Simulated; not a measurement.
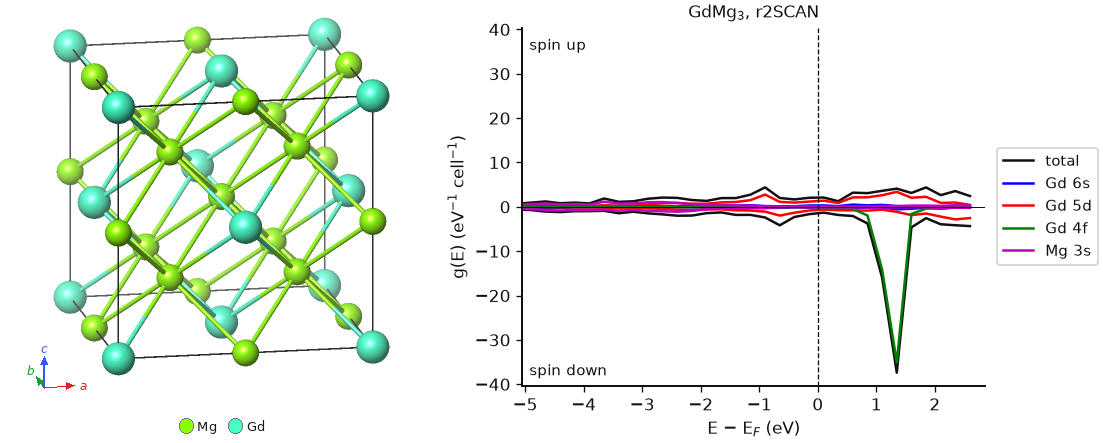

Density of states of GdMg₃, space group Fm-3m (No. 225), 8 atoms in the cell, beside the structure. Computed with an electronic-structure code: DFT with r2SCAN, PAW plane waves, spin-polarised, 6×3×6 k mesh. Energies are counted from the Fermi level. The partial curves are projected on Löwdin-orthogonalised atomic shells. Spin-down states are drawn negative.

It is a metal. The density of states at the Fermi level is about 3.6 per eV and cell (mean within 0.25 eV), or 0.44 per atom. By projected weight, the states within 0.3 eV of the Fermi level are Gd 5d (75 %) and Gd 6s (15 %); the projections cover about 75 % of the total there. At the Fermi level spin up gives about 2.1 and spin down about 1.5 states per eV, a polarisation (up − down)/(up + down) of about 0.2. The two spin channels differ: the cell has a net moment of 14.6 μB, with spin up in the majority.

This magnetic state lies 16 meV an atom above the lowest one found. The structure was built from a prototype or by substitution, so it need not be a known phase. Spin-orbit coupling is left out, which matters for Gd.

The run behind this (8 atoms in its input) took 9.3 min of wall time on one thread (processor not recorded). The program was a development build.
